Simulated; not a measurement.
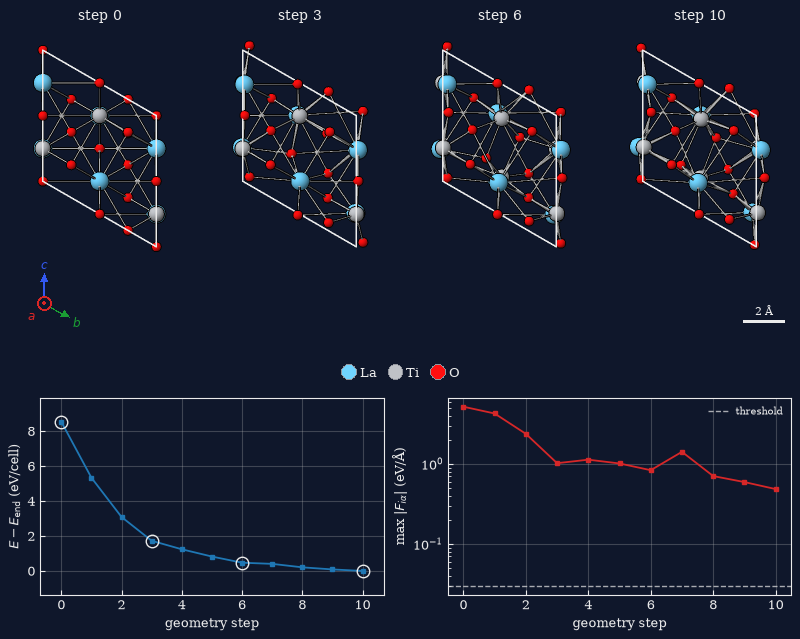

Frames of a relaxation of a defect cell of composition LaTiO$_{3}$, marked on the history of the run. Style: ball-and-stick. Shown: the cell of the calculation (origin shifted), along the a axis.

Atoms near the defect were shaken at random by about 0.04 Å in each direction, so part of the fall in energy undoes that.

All numbers below come from DFT PBE+U, scalar-relativistic, plane waves, PAW.

Input file:
```yaml
crystal:
  lattice:
    - [-3.9792289022, 3.9792289022, 3.9792289022]
    - [3.9792289022, -3.9792289022, 3.9792289022]
    - [3.9792289022, 3.9792289022, -3.9792289022]
  atoms:
    - { symbol: La, position: [0.0, 0.5, 0.5], spin: 0.15 }
    - { symbol: La, position: [0.5, 0.0, 0.5], spin: 0.15 }
    - { symbol: La, position: [0.5, 0.5, 0.0], spin: 0.15 }
    - { symbol: La, position: [0.0, 0.0, 0.0], spin: 0.15 }
    - { symbol: Ti, position: [0.4913177393, 0.4972437566, 0.5007202424], spin: 0.63 }
    - { symbol: Ti, position: [0.0, 0.0, 0.5], spin: 0.63 }
    - { symbol: Ti, position: [0.0, 0.5, 0.0], spin: 0.63 }
    - { symbol: Ti, position: [0.4918407348, -0.0065974789, -0.0051980901], spin: 0.63 }
    - { symbol: O, position: [0.0, 0.75, 0.25] }
    - { symbol: O, position: [0.0, 0.25, 0.75] }
    - { symbol: O, position: [0.5, 0.75, 0.75] }
    - { symbol: O, position: [0.75, 0.75, 0.5] }
    - { symbol: O, position: [0.25, 0.25, 0.5] }
    - { symbol: O, position: [0.25, 0.75, 0.0] }
    - { symbol: O, position: [0.75, 0.25, 0.0] }
    - { symbol: O, position: [0.75, 0.5, 0.75] }
    - { symbol: O, position: [0.25, 0.0, 0.75] }
    - { symbol: O, position: [0.25, 0.5, 0.25] }
    - { symbol: O, position: [0.75, 0.0, 0.25] }
    - { symbol: O, position: [0.7441660386, 0.7472124865, -0.0100811441] }
basis:
  ecutwfc: 420
  xc_grid: 2
kpoints:
  mp_grid: { grid: [4, 4, 4], shift: [0.5, 0.5, 0.5] }
hamiltonian:
  xc: pbe
  hubbard: { sites: [{ species: Ti, l: d, u_eff: 4.0 }] }
scf:
  occupations: { method: gaussian, width: 0.05 }
  lower_state_search: "off"
output:
  forces: true
  stress: false
  eigenvalues: true
  populations: true
  write_density: true
  write_potential: true
  elf: true
  volumetric_format: npy
magnetization:
  spin_polarized: true
relax:
  adjacent_minimum: "off"
  f_tol: 0.03
  max_steps: 40
```

Launched with:
```bash
dft run input.yaml --threads 8 --pin off --max-ram 14336MiB --backend cpu --events-out ev --progress --plain --runs-dir out
```

> What happens along the run?

The run was cut off at its time limit before it had confirmed the relaxation, so the last structure need not be the relaxed one. The energy falls by 8.544 eV per cell of the calculation in 10 geometry steps. Largest force component: 5.2 eV/Å at the start, 0.48 eV/Å at the end. The largest move is that of O16, 1.32 Å roughly along [−1 −2 −3]. Largest moves by element: O 1.32 Å, Ti 0.27 Å, La 0.25 Å. The lattice vectors keep their values. Some distances before and after: La4–O16 2.814 → 4.068 Å, La3–O16 2.814 → 3.988 Å, Ti7–O20 2.831 → 1.958 Å, La4–O9 2.814 → 3.441 Å. New bonds form, among them: Ti5–O20 (2.75 → 2.19 Å), Ti7–O20 (2.83 → 1.96 Å). Bonds break, among them: La3–O16 (2.81 → 3.99 Å), La4–O16 (2.81 → 4.07 Å). Bond angles that change, for instance: Ti5–O16–Ti7 178.4° → 104.6°, O11–Ti5–O16 90.1° → 148.5°, O9–Ti7–O16 90.0° → 142.3°. Cost: 33 min on 8 threads of Intel(R) Xeon(R) Platinum 8259CL CPU @ 2.50GHz (Skylake/Cascade Lake), with other jobs on the host, peak memory 5.4 GiB. From step 0 to 3: O16 moves most (0.57 Å), energy −6.817 eV per cell of the calculation. From step 3 to 6: O20 moves most (0.50 Å), energy −1.256 eV per cell of the calculation. From step 6 to 10: O16 moves most (0.43 Å), energy −0.471 eV per cell of the calculation.

Limits of the set-up: the periodic images lie only 6.9 Å apart, so the values are limited by the cell's size.
